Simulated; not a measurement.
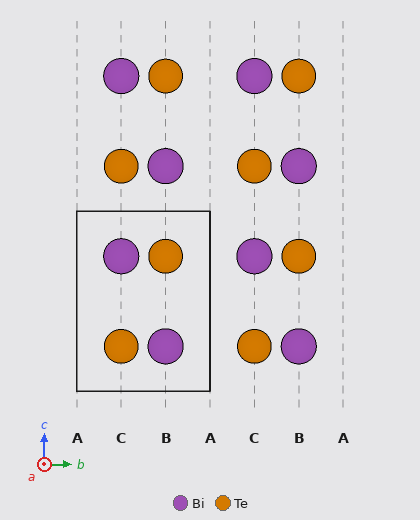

Projection along an edge of the hexagonal mesh, stacking direction c upwards. The dashed lines mark the three columns A (0, 0), B (1/3, 2/3) and C (2/3, 1/3). The sequence starts with the first layer at or above the cell's origin.

BiTe (space group P6_3/mmc, No. 194). Coordinates: the end point of a relaxation with the program, DFT PBEsol, scalar-relativistic, plane waves, PAW; the starting structure was generated, so it need not be a known form of this composition.

**Read off the stacking sequence over one period.**

Bi(B)+Te(C) – Te(B)+Bi(C) (two layers in 6.34 Å).

Heights of the layers:

```json
{"layer": "1", "atoms (column)": "Bi(B)+Te(C)", "height (Å)": "1.59", "to next (Å)": "3.17"}
{"layer": "2", "atoms (column)": "Te(B)+Bi(C)", "height (Å)": "4.76", "to next (Å)": "3.17"}
```

Cost: the PBEsol cell relaxation behind this (4 atoms in its input) took 2.2 min of wall time on 4 threads of AMD EPYC (Zen 3), with a peak memory of 0.62 GiB. The host was shared, and the program was a development build.
